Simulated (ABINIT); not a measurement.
# Al (Pm-3m) in ABINIT: further runs

One crystal, Al, is run at these levels: PBE, LDA; tasks: single point.

Everything below comes from runs of ABINIT 10.8.3 (patched build). Logs are shortened: lines on timing, memory, paths and dates and some standing lists are left out, and cuts for length are marked. The log counts tension as positive stress, the text compression.

### Step 1. The structure

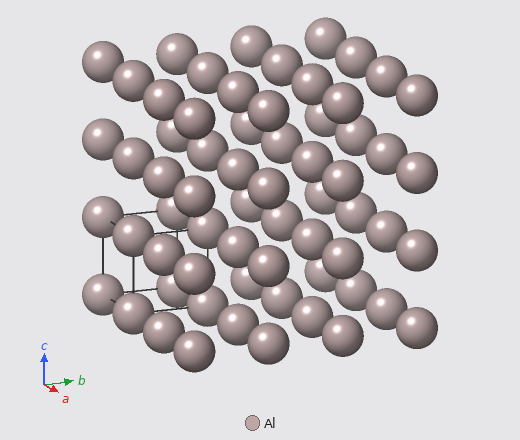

The structure, seen slightly off an axis (aluminium light grey).

The cell was built by a generator and needn't be a form met in nature.

### Step 2. Single point, PBE

Input file run.abi:

```
# Pseudopotentials
pp_dirpath "./"
pseudos "Al.GGA_PBE-JTH.xml"

# Structure
acell 3*1.0 Angstrom
rprim
     2.7217600000     0.0000000000     0.0000000000
     0.0000000000     2.7217600000     0.0000000000
     0.0000000000     0.0000000000     2.7217600000
ntypat 1
znucl 13
natom 1
typat 1
xred
     0.0000000000     0.0000000000     0.0000000000

# Plane-wave basis
ecut 18.0
pawecutdg 36.0
pawxcdev 0

# k points
kptopt 1
ngkpt 10 10 10
nshiftk 1
shiftk 0.0 0.0 0.0

# Exchange and correlation
ixc 11

# Bands and occupations
nband 6
occopt 3
tsmear 0.05 eV

# SCF cycle
nstep 100
tolvrs 1.0e-9

# Output
iomode 3
prtwf 0
prtden 0
prteig 0
prtebands 0
```

Potentials or basis: JTH PAW PBE v2.0.

Command:

```console
abinit run.abi > log 2>&1
```

run.abo:

```text
.Version 10.8.3 of ABINIT
 Symmetries : space group Pm -3 m (#221); Bravais cP (primitive cubic)
================================================================================
 Values of the parameters that define the memory need of the present run
     intxc =       0    ionmov =       0      iscf =      17    lmnmax =       8
     lnmax =       4     mgfft =      20  mpssoang =       2    mqgrid =    3001
     natom =       1  nloc_mem =       2    nspden =       1   nspinor =       1
    nsppol =       1      nsym =      48    n1xccc =       1    ntypat =       1
    occopt =       3   xclevel =       2
       mpw =         516          nfft =        8000          nkpt =          56
 PAW method is used; the additional fine FFT grid is defined by:
   mgfftf=        30    nfftf =     27000
================================================================================
================================================================================

--------------------------------------------------------------------------------
------------- Echo of variables that govern the present computation ------------
--------------------------------------------------------------------------------
 -outvars: echo values of preprocessed input variables --------
            acell      1.8897261259E+00  1.8897261259E+00  1.8897261259E+00 Bohr
              amu      2.69815390E+01
             ecut      1.80000000E+01 Hartree
                       outvar_i_n : Printing only first  50 k-points.
              ixc          11
                       outvar_i_n : Printing only first  50 k-points.
         kptrlatt       10    0    0      0   10    0      0    0   10
          kptrlen      5.14338098E+01
            natom           1
            nband           6
            ngfft          20      20      20
          ngfftdg          30      30      30
             nkpt          56
            nstep         100
             nsym          48
           ntypat           1
                       prtocc : prtvol=0, do not print more k-points.
           occopt           3
        pawecutdg      3.60000000E+01 Hartree
         pawxcdev           0
           prtden           0
        prtebands           0
           prteig           0
            prtwf           0
            rprim      2.7217600000E+00  0.0000000000E+00  0.0000000000E+00
                       0.0000000000E+00  2.7217600000E+00  0.0000000000E+00
                       0.0000000000E+00  0.0000000000E+00  2.7217600000E+00
          spgroup         221
           tolvrs      1.00000000E-09
           tsmear      1.83746611E-03 Hartree
            typat      1
           useylm           1
                       outvars : Printing only first  50 k-points.
            znucl       13.00000

[... 94 lines left out ...]
- [ -0.00000000E+00,  -0.00000000E+00,  -0.00000000E+00, ]
force_length_stats: {min:   0.00000000E+00, max:   0.00000000E+00, mean:   0.00000000E+00, }
...

 Integrated electronic density in atomic spheres:
 ------------------------------------------------
 Atom  Sphere_radius  Integrated_density
    1        1.90363          0.73925109

================================================================================

 ----iterations are completed or convergence reached----

 Mean square residual over all n,k,spin=   22.503E-07; max=  58.262E-05
 reduced coordinates (array xred) for    1 atoms
       0.000000000000      0.000000000000      0.000000000000
 rms dE/dt=  0.0000E+00; max dE/dt=  0.0000E+00; dE/dt below (all hartree)
    1       0.000000000000      0.000000000000      0.000000000000

 cartesian coordinates (angstrom) at end:
    1      0.00000000000000     0.00000000000000     0.00000000000000

 cartesian forces (hartree/bohr) at end:
    1     -0.00000000000000    -0.00000000000000    -0.00000000000000
 frms,max,avg= 0.0000000E+00 0.0000000E+00   0.000E+00  0.000E+00  0.000E+00 h/b

 cartesian forces (eV/Angstrom) at end:
    1     -0.00000000000000    -0.00000000000000    -0.00000000000000
 frms,max,avg= 0.0000000E+00 0.0000000E+00   0.000E+00  0.000E+00  0.000E+00 e/A
 length scales=  1.889726125908  1.889726125908  1.889726125908 bohr
              =  1.000000000000  1.000000000000  1.000000000000 angstroms
 Fermi (or HOMO) energy (hartree) =   0.23321   Average Vxc (hartree)=  -0.33725
 Eigenvalues (hartree) for nkpt=  56  k points:
 kpt#   1, nband=  6, wtk=  0.00100, kpt=  0.0000  0.0000  0.0000 (reduced coord)
  -0.11826    0.52678    0.52678    0.56779    0.56779    0.56779
      occupation numbers for kpt#   1
   2.00000    0.00000    0.00000    0.00000    0.00000    0.00000
 prteigrs : prtvol=0 or 1, do not print more k-points.

--- !EnergyTerms
iteration_state     : {dtset: 1, }
comment             : Components of total free energy in Hartree
kinetic             :  7.60371037989458E-01
hartree             :  1.66686672994456E-02
xc                  : -1.03534553366988E+00
Ewald energy        : -2.48238244574746E+00
psp_core            : -8.05231305603574E-02
local_psp           :  5.91327915795078E-02
PAW spherical_terms :  6.70829576398728E-01
internal            : -2.09124903671056E+00
'-kT*entropy'       : -1.61061980180381E-04
total_energy        : -2.09141009869074E+00
total_energy_eV     : -5.69101679942189E+01
...

--- !EnergyTermsDC
iteration_state     : {dtset: 1, }
comment             : '"Double-counting" decomposition of free energy'
band_energy         :  2.87695226498924E-01
Ewald energy        : -2.48238244574746E+00
psp_core            : -8.05231305603574E-02
xc_dc               :  3.37206450941507E-03
PAW spherical_terms :  1.80589284643666E-01
internal            : -2.09124900065581E+00
'-kT*entropy'       : -1.61061980180381E-04
total_energy_dc     : -2.09141006263599E+00
total_energy_dc_eV  : -5.69101670131192E+01
...

--- !EnergyTermsWithPAWCore
iteration_state     : {dtset: 1, }
comment             : 'Components of total free energy, including PAW core contributions'
Total energy        : -2.42808572061770E+02
Total energy DC     : -2.42808572025715E+02
Total energy (eV)   : -6.60715783820793E+03
Total energy DC (eV): -6.60715783722683E+03
...

 Cartesian components of stress tensor (hartree/bohr^3)
  sigma(1 1)= -9.68873566E-06  sigma(3 2)=  0.00000000E+00
  sigma(2 2)= -9.68873566E-06  sigma(3 1)=  0.00000000E+00
  sigma(3 3)= -9.68873566E-06  sigma(2 1)=  0.00000000E+00

-Cartesian components of stress tensor (GPa)         [Pressure=  2.8505E-01 GPa]
- sigma(1 1)= -2.85052444E-01  sigma(3 2)=  0.00000000E+00
- sigma(2 2)= -2.85052444E-01  sigma(3 1)=  0.00000000E+00
- sigma(3 3)= -2.85052444E-01  sigma(2 1)=  0.00000000E+00

== END DATASET(S) ==============================================================
================================================================================

 -outvars: echo values of variables after computation  --------
            acell      1.8897261259E+00  1.8897261259E+00  1.8897261259E+00 Bohr
           etotal     -2.0914100626E+00
            fcart     -0.0000000000E+00 -0.0000000000E+00 -0.0000000000E+00
            rprim      2.7217600000E+00  0.0000000000E+00  0.0000000000E+00
                       0.0000000000E+00  2.7217600000E+00  0.0000000000E+00
                       0.0000000000E+00  0.0000000000E+00  2.7217600000E+00
           strten     -9.6887356555E-06 -9.6887356555E-06 -9.6887356555E-06
                       0.0000000000E+00  0.0000000000E+00  0.0000000000E+00
 Calculation completed.
```

Run time: 2.7 s. Hardware: 1 thread of Arm Neoverse V2, shared host; peak memory 0.07 GiB.

Results:

| Quantity | Value |
| --- | --- |
| Free energy | -56.9102 eV |
| Pressure | 0.3 GPa |
| Band gap on the k mesh | none (metal or under the smearing width) |
| Valence electrons inside the program's atomic spheres | Al 0.74 (radii [1.0074] Å) |

### Step 3. Single point, LDA

run.abi: that of step 2 with these lines changed.

```diff
@@ -20,3 +20,2 @@
 pawecutdg 36.0
-pawxcdev 0
 
@@ -29,3 +28,3 @@
 # Exchange and correlation
-ixc 11
+ixc 7
```

Potentials or basis: JTH PAW PBE v2.0.

Command:

```console
abinit run.abi > log 2>&1
```

It took 2.1 s on 1 thread of Arm Neoverse V2, shared host; peak memory 0.06 GiB.

It converged, with:

```yaml
Free_energy: -57.4901 eV
Pressure: -1.7 GPa
Band_gap_on_the_k_mesh: none (metal or under the smearing width)
Valence_electrons_inside_the_program's_atomic_spheres: Al 0.76 (radii [1.0074] Å)
```

Levels at points of the mesh, in eV from the Fermi level:
| k point | band 1 | band 2 | band 3 | band 4 | band 5 | band 6 |
| --- | --- | --- | --- | --- | --- | --- |
| (0.00, 0.00, 0.00) | -9.56 | 8.15 | 8.15 | 9.02 | 9.02 | 9.02 |
| (0.50, 0.00, 0.00) | -5.24 | -4.08 | 10.72 | 12.45 | 12.45 | 14.32 |
| (0.50, 0.50, 0.00) | -0.56 | -0.56 | -0.37 | 2.30 | 15.88 | 16.92 |
| (0.50, 0.50, 0.50) | 2.80 | 2.80 | 2.80 | 5.70 | 5.70 | 5.70 |

Caveat: the PAW data sets were made with another functional, which shifts forces and pressure a little.
